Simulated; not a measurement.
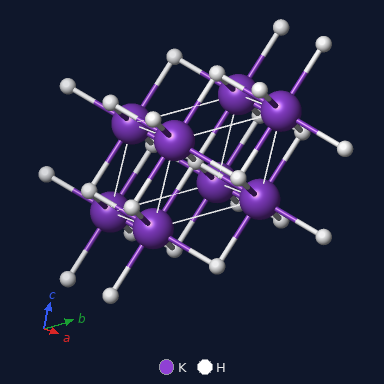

The figure gives a ball-and-stick picture of the atoms, viewed slightly off an axis. The lines enclose the simulation cell; boundary atoms appear with their images. A few atoms beyond the faces are included.

```
CELL_PARAMETERS angstrom
0.00000 2.89586 2.89586
2.89586 0.00000 2.89586
2.89586 2.89586 0.00000
ATOMIC_POSITIONS crystal
K 0.00000 0.00000 0.00000
H 0.50000 0.50000 0.50000
```

Theory: DFT, PAW plane waves, PBE. Numerical settings: a 420 eV plane-wave basis, 8×8×8 k-mesh, Fermi-Dirac smearing of 0.1 eV, no spin polarisation.

Q: How are the electrons shared out in a Bader analysis?

A: K +0.77 e; H -0.77 e.

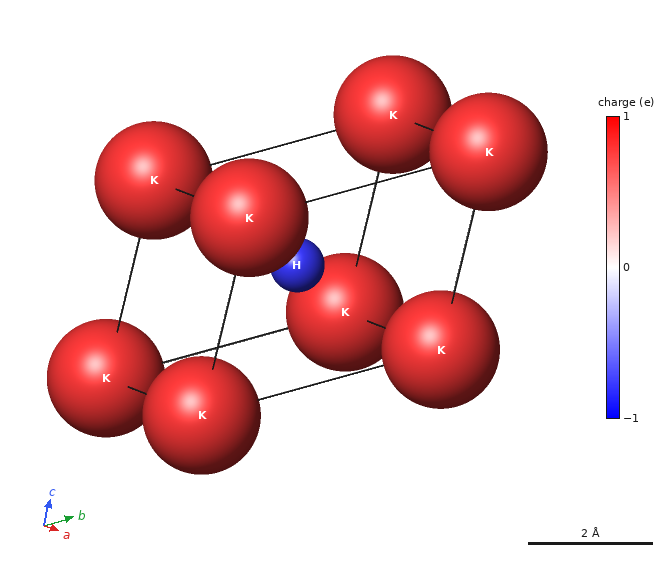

The atoms coloured by those charges.

Shown is a generated cell, made by putting these elements into a known structure type (the compound may or may not exist in this form), as it stood before any relaxation. A calculation with the program used it as input.

The run behind this (2 atoms in its input, 3 SCF iterations) took 8.6 s on one thread (processor not recorded). The program was a development build.
